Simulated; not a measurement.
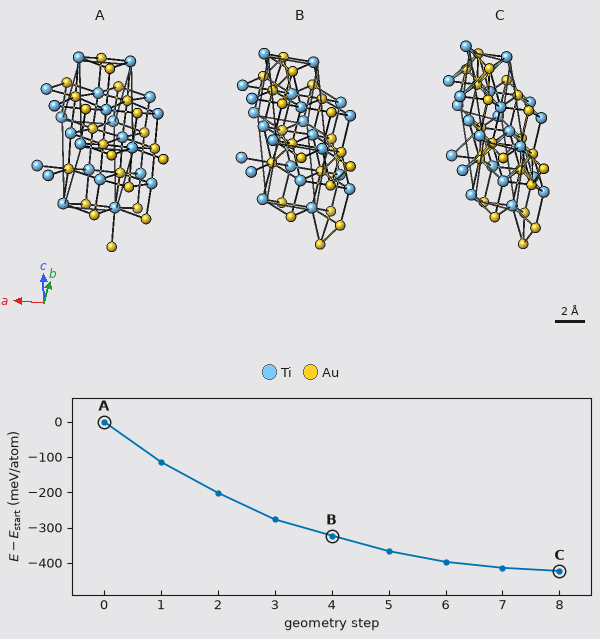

Frames of a relaxation of a crystal of TiAu (built on the rock salt_225 type) (coarse preliminary run), marked on the history of the run. The picture is a ball-and-stick view of the cell of the calculation, reduced to other axes, seen from a free direction. Lengths and directions refer to the drawn axes.

Method: DFT PBE, scalar-relativistic, plane waves, PAW.

Input file:
```yaml
crystal:
  lattice:
    - [-0.029125508, 2.6406279377, 2.669333437]
    - [5.3839563382, 2.6465487926, -2.7335053078]
    - [-5.329309634, 2.6501531044, -2.6206075877]
  atoms:
    - { symbol: Ti, position: [0.0163803342, -0.0375011819, 0.0003753136] }
    - { symbol: Ti, position: [0.4969683369, 0.5315842235, -0.0190582481] }
    - { symbol: Ti, position: [0.4792560064, 1.0170914216, 0.5182817593] }
    - { symbol: Ti, position: [0.0204246564, 0.4943263872, 0.4991037236] }
    - { symbol: Au, position: [-0.0070661462, 0.2219625801, 0.7192011129] }
    - { symbol: Au, position: [0.4912221162, 0.7796026882, 0.7590654543] }
    - { symbol: Au, position: [0.5111559207, 0.2550296293, 0.2659030504] }
    - { symbol: Au, position: [-0.0083412245, 0.737904252, 0.2571278341] }
basis:
  ecutwfc: 420
kpoints:
  mp_grid: { grid: [6, 4, 4] }
hamiltonian:
  xc: pbe
scf:
  occupations: { method: gaussian, width: 0.1 }
output:
  forces: true
  stress: true
  eigenvalues: true
relax:
  adjacent_minimum: "off"
  f_tol: 0.015
  max_steps: 120
  cell: { stress_tol: 0.15 }
```

Command:
```bash
dft run input.yaml --threads 1 --pin off --max-ram 2560MiB --backend cpu --events-out ev --progress --plain --runs-dir out
```

Q: Describe the path.

A: The run was cut off at its time limit before it had confirmed the relaxation, so the last structure need not be the relaxed one. The energy falls by 423 meV per atom in 8 geometry steps. The largest force component goes from 1.9 to 0.18 eV/Å. Pressure: 7.26 GPa at the start and −2.03 GPa at the end. The atom that moves furthest relative to the cell is Au5 (0.58 Å roughly along [−2 1 0]). By element the largest moves are Au 0.58 Å, Ti 0.46 Å. Cell: a 3.755 → 3.072 Å (−18.2 %), b 6.503 → 7.073 Å (+8.8 %), c 6.593 → 7.047 Å (+6.9 %), α 70.2° → 78.6°, β 88.9° → 74.9°, γ 89.6° → 75.2°. Volume −6.6 %. Some distances before and after: Ti2–Au7 4.733 → 2.879 Å, Ti1–Au5 4.638 → 2.873 Å, Ti3–Au6 4.476 → 2.865 Å, Ti4–Au8 4.447 → 2.872 Å. New bonds form: Ti1–Au5 (4.64 → 2.87 Å), Ti2–Au7 (4.73 → 2.88 Å), Ti3–Au6 (4.48 → 2.87 Å), Ti4–Au8 (4.45 → 2.87 Å). Among the angles between lasting bonds that change: Au5–Ti3–Au5 101.7° → 66.6°, Ti3–Au5–Ti3 101.7° → 66.6°, Ti1–Au6–Ti1 98.2° → 66.4°. The space group stays P1 (No. 1). From step 0 to 4: Au atoms move most (0.45 Å), volume −1.0 %, energy −322 meV per atom. From step 4 to 8: Au6 moves most (0.20 Å), volume −5.6 %, energy −100 meV per atom.

| step | E − E(0), meV/atom | largest force component, eV/Å | pressure, GPa | volume, Å³/atom |
| --- | --- | --- | --- | --- |
| 0 | 0.00 | 1.9216 | 7.26 | 18.932 |
| 1 | -113.82 | 0.6304 | -0.69 | 19.606 |
| 2 | -201.33 | 0.5206 | -1.25 | 19.221 |
| 3 | -276.77 | 0.3370 | -1.78 | 18.964 |
| 4 | -322.46 | 0.2946 | -1.82 | 18.747 |
| 5 | -366.49 | 0.1976 | -0.10 | 18.259 |
| 6 | -397.01 | 0.2236 | 1.40 | 17.847 |
| 7 | -413.89 | 0.1888 | 1.25 | 17.609 |
| 8 | -422.81 | 0.1825 | -2.03 | 17.690 |

The PBE cell relaxation behind this (8 atoms in its input) was stopped at its time limit after 12 min of wall time on one thread of Arm Neoverse V2, with a peak memory of 0.77 GiB. The host was shared with other jobs. The program was a development build.
